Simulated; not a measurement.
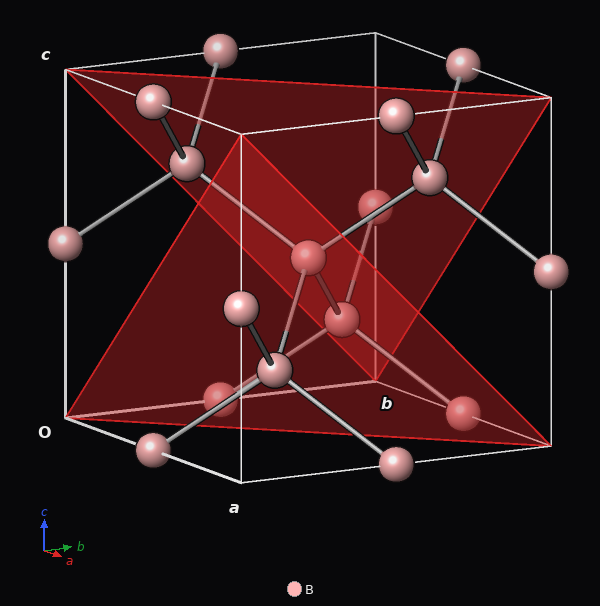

For B, the end point of a relaxation with DFT, PBEsol, plane waves (420 eV) with PAW, scalar-relativistic; the starting structure was generated, so it need not be a known form of this composition: every member of one family of equally spaced planes, hx + ky + lz = a whole number, that cuts the unit cell is shaded (one member passes through the origin O). The drawing is computed from the coordinates (standard cell, symmetry found to 0.002 Å).

a = 4.033 Å, b = 4.033 Å, c = 4.033 Å, α = 90.00°, β = 90.00°, γ = 90.00°.

Question: Which (hkl) family is drawn?

Answer: (1 −1 −1); the opposite sign names the same planes. The member next to the origin meets the axes a at 1, b at −1, c at −1.

Question: What is the spacing?

Answer: d = 2.328 Å.

Question: Which atoms of the cell lie in these planes (within 0.03 Å)?

Answer: No atom.

Question: The space group is No. 227, Fd-3m, origin choice 1. How many reflections hkl are equivalent to this one (itself included), and does it occur?

Answer: 8 reflections are equivalent in the Laue class m-3m. The space group allows the reflection.

The PBEsol relaxation behind this (2 atoms in its input) took 2.9 s of wall time on 2 threads of Arm Neoverse V1. Command: `dft run input.yaml --threads 2 --pin off --max-ram 5120MiB --backend cpu --events-out ev --progress --plain --runs-dir out`. The host was shared, and the program was a development build.
